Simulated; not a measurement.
## Single-point calculation, with input and output: Sr$_{2}$Bi

- system: Sr$_{2}$Bi (I4/mmm, 3 atoms in the cell)
- method: DFT, PBE, plane waves, PAW

The structure was built on a prototype by a generator; it need not be a known phase. The run did not end well.

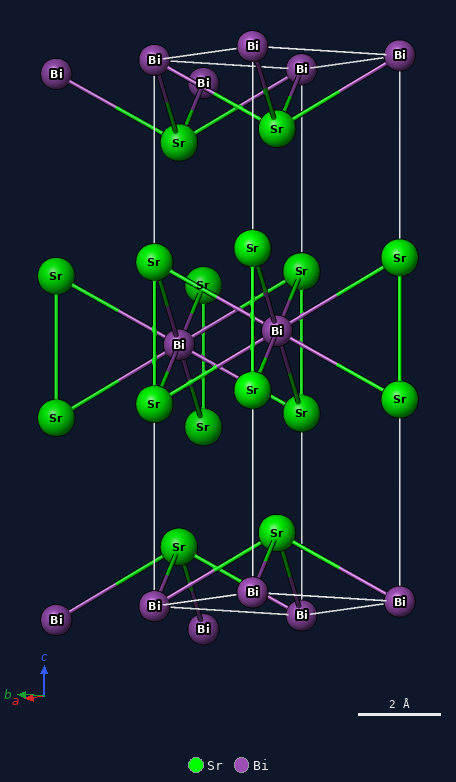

The structure (ball-and-stick view of the cell 2 times as large as that of the calculation, set on its symmetry axes, repeated 2 × 1 × 1, seen at an oblique angle).

Input
```yaml
crystal:
  lattice:
    - [-2.17215735, 2.17215735, 6.7377404656]
    - [2.17215735, -2.17215735, 6.7377404656]
    - [2.17215735, 2.17215735, -6.7377404656]
  atoms:
    - { symbol: Sr, position: [0.6299006301, 0.6299006301, 0.0] }
    - { symbol: Sr, position: [0.3700993699, 0.3700993699, 0.0] }
    - { symbol: Bi, position: [0.0, 0.0, 0.0] }
basis:
  ecutwfc: 420
kpoints:
  mp_grid: { grid: [16, 16, 16] }
hamiltonian:
  xc: pbe
scf:
  occupations: { method: gaussian, width: 0.1 }
  lower_state_search: full
  convergence: { dr2_threshold: 1.0e-05 }
output:
  forces: true
  eigenvalues: true
  stress: true
```

Launched with:
```bash
dft run input.yaml --threads 1 --pin off --max-ram 2560MiB --backend cpu --events-out ev --progress --plain --runs-dir out
```

Output
```
Warning: scf.convergence.dr2_threshold = 1e-5 eV is looser than this run's default, which is 1e-7 eV or tighter. The error in the forces grows as the threshold's square root, so leave the key out unless less accurate forces are enough
Warning: output.stress: scf.convergence.dr2_threshold = 1e-5 eV is looser than the 3e-10 eV advised for a printed stress (1e-10 eV for each atom of the cell: 3). What an SCF threshold leaves in a stress goes as its square root, and in the free energy as the threshold itself, and one threshold admits the most on a small cell: of the crystals measured, under no hybrid functional and no lock of the moments, on runs that ended without the residual-converged pass, on stresses that held no estimate of that error, the worst erred by over 100 MPa in a component at 1e-7 eV an atom and by under 5 at 1e-10. Set scf.convergence.dr2_threshold to 3e-10 eV or tighter. The threshold is an SCF's pass mark: one that does not reach it within its budget of iterations ends unconverged, or closes short of it on a stop that the run arms, and scf.convergence.dr2_threshold's page says what that costs each kind of run
basis.fft_grid_basis auto: the FFT boxes are laid along the combinations [[1, 0, 1], [0, 1, 1], [0, 0, 1]] of the cell's own vectors, 4.344, 4.344 and 7.405 Å long. The dense box has 30×30×50 points. Along the cell's own vectors, as sized, it would have 50×50×50, 2.78 times as many. Of the 16 symmetry operations that the crystal satisfies within crystal.symmetry.tolerance (time reversal apart; of a slab, those that keep its plane) the dense box along the cell's own vectors carries 16, and the one as laid loses 12 of those. basis.fft_grid_basis: typed keeps the cell's own vectors: state it where this run's energies or levels are differenced outside the engine with another run's, or held beside a run that keeps those vectors.
the run goes by scf.lower_state_search full: where its kind and settings allow, a search for a lower-energy state can add stability tests and further SCF calculations, which can take many times as long as the SCF (see the manual's entry of the key); standard usually adds fewer, off none
Engine: dft, x86_64-unknown-linux-gnu
Pseudopotentials: kind: paw
Pseudopotential: Sr, paw, valence charge 10, recommended cutoff 420 eV (normal), Sr.paw
Pseudopotential: Bi, paw, valence charge 15, recommended cutoff 420 eV (normal), Bi.paw
Functional definition: PBE
  parameter kappa = 0.804
  parameter beta = 0.06672455060314922
  exchange = pbe_x(kappa = kappa, mu = beta*pi^2/3)
  correlation = pbe_c(beta = beta)
Crystal: 3 atoms, lattice volume = 127.162 Å³
Basis set: ecut = 420 eV, 2495 PW (Γ), FFT grids on a1+a3, a2+a3, a3, exchange–correlation on 60×60×100 points (8 copies of the dense FFT grid, shifted against one another)
Bands: 22, of which v1, the nominal top of the filled ones, is band 18 counted from 1 (17 counted from 0)
Symmetry: 16 space group operations
Space group: I4/mmm (ITA 139), of the structure as read, at distance tolerance 5.0e-5 Å
k-points: 349 of 4096
Non-local potential: Sr, projectors of the file, l = 0: 3, l = 1: 2, l = 2: 2
Non-local potential: Bi, projectors of the file, l = 0: 2, l = 1: 2, l = 2: 2, l = 3: 2
PAW form: soft (Blöchl's): semilocal exchange-correlation on the pseudo side does not see the compensation charge
PAW one-centre angular grid: Sr, 110 points (default); XC on 64 Gauss nodes
PAW one-centre angular grid: Bi, 590 points (default); XC on 64 Gauss nodes
Initial density: superposition of atomic densities (neutral atoms: chi_scale 0, normalization atom), corrected by the library's trained network
Initial wavefunctions: pseudopotential atomic-orbital guess
Functional: x = pbe(κ = 0.804, μ = 0.2195149727645171), c = pbe(β = 0.06672455060314922)
SCF iter   1: F=—  HF=-19486.674098 eV  |F-HF|=—  |Δ(HF+E_count)|=         —  Δρ=2.60e-3  dr2=5.41e-2  ethr=1.77e-3  ⟨swp⟩=10.4  Hψ=47334  notcnv=0
preconditioner: auto → Kerker (q_TF=auto, 2.200 Å⁻¹)  [metal: Δε(μ)=0.005 eV  Ē_g=3.268 eV  σ=0.100 eV  W_gap=0.03  n_scr=24 (ndim 8)  ℏωp=8.7 eV  f_vac=0.000  D(μ)=1.92/eV (n_scr^D=10)]
SCF iter   2: F=—  HF=-19486.669315 eV  |F-HF|=—  |Δ(HF+E_count)|=   4.78e-3  Δρ=1.77e-3  dr2=2.81e-2  ethr=1.55e-4  ⟨swp⟩=1.2  Hψ=10621  notcnv=0  defer=2
SCF iter   3: F=—  HF=-19486.664277 eV  |F-HF|=—  |Δ(HF+E_count)|=   5.04e-3  Δρ=6.14e-4  dr2=8.04e-4  ethr=8.03e-5  ⟨swp⟩=2.0  Hψ=8768  notcnv=0  defer=2
SCF iter   4: F=—  HF=-19486.664226 eV  |F-HF|=—  |Δ(HF+E_count)|=   5.09e-5  Δρ=2.40e-4  dr2=1.89e-4  ethr=2.30e-6  ⟨swp⟩=3.0  Hψ=13505  notcnv=0  defer=2
SCF iter   5: F=—  HF=-19486.664204 eV  |F-HF|=—  |Δ(HF+E_count)|=   2.22e-5  Δρ=8.43e-5  dr2=2.91e-5  ethr=5.41e-7  ⟨swp⟩=2.0  Hψ=9211  notcnv=0  defer=2
SCF iter   6: F=-19486.664199 eV  HF=-19486.664199 eV  |F-HF|=1.58e-7  |Δ(HF+E_count)|=   4.75e-6  Δρ=2.05e-5  dr2=8.33e-7  ethr=2.86e-8  ⟨swp⟩=9.4  Hψ=41506  notcnv=0
SCF 1 converged in 6 iterations: F = -19486.664199 eV  dr2 = 8.33e-7
  greatest PAW one-centre occupation: 0.987 electrons in one spin orbital (limit 2), on the Sr atom at site 1 (counted from 0), in its partial waves of l = 0
```

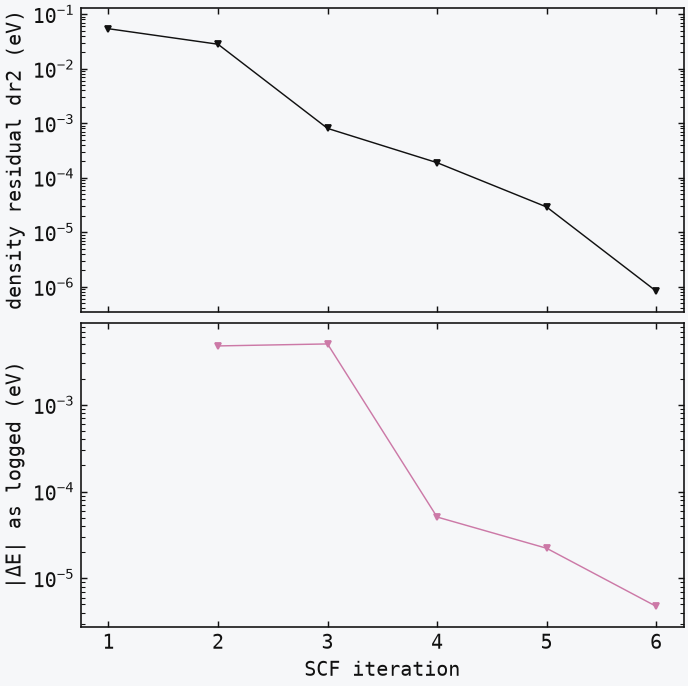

Convergence of the self-consistent field: density residual dr2 and size of the energy change against the SCF iteration. The run ended after 6 iterations.

```
Symmetry: 1 space group operations
k-points: 2052 of 4096 (time reversal used)
Initial density: read from a saved state, or passed on in memory by an earlier SCF of this step, an earlier step, the calling program or the single point that the run made first
```

Outcome

```tsv
quantity	value
outcome	stopped at the time limit
space group (tolerance 0.01 Å)	I4/mmm (139)
hardware	1 thread of Intel Xeon (Granite Rapids), 192 GiB of memory available, shared host
wall time	2.2 min
peak memory	2.5 GiB
```

Settings chosen away from the usual ones: scf.lower_state_search set to full; scf.convergence.dr2_threshold set to 1e-05. The run was cut off by its time limit, so the output is incomplete. Warnings of the run: the SCF threshold is loose for the printed forces; the SCF threshold is looser than advised for the printed stress.
